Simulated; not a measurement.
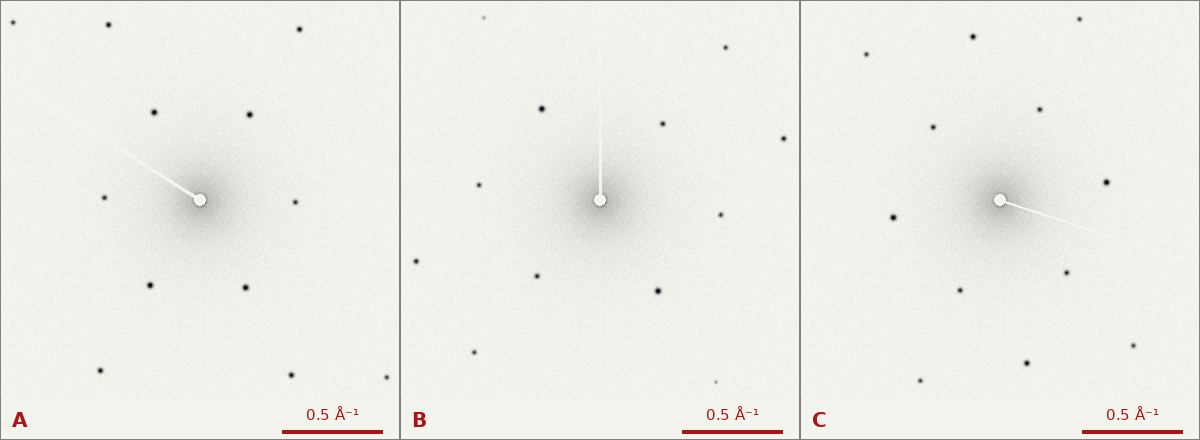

Computed electron diffraction patterns, 300 kV, single scattering only, B = 0.5 Å².

All three come from Ni, space group P6_3/mmc (No. 194), a = 2.418 Å, c = 7.929 Å (hexagonal axes). Structure: the geometry relaxed with DFT, LDA (PW92), plane waves (420 eV) with PAW, scalar-relativistic; the starting structure was generated, so it need not be a known form of this composition.

Assign the zone axes [101], [211], [311] to A, B and C.

Answer. A is [101]: centred rectangular net of 0 1 0 at d = 2.09 Å and 1 0 -1 at d = 2.02 Å, at 61.1°. B is [311]: oblique net of 0 1 -1 at d = 2.02 Å and -1 1 2 at d = 1.85 Å, at 72.1°. C is [211]: centred rectangular net of 0 1 -1 at d = 2.02 Å and -1 1 1 at d = 2.02 Å, at 66.3°.

Run time: the run behind this (4 atoms in its input) took 69 s on 2 threads (processor not recorded). The program was a development build.
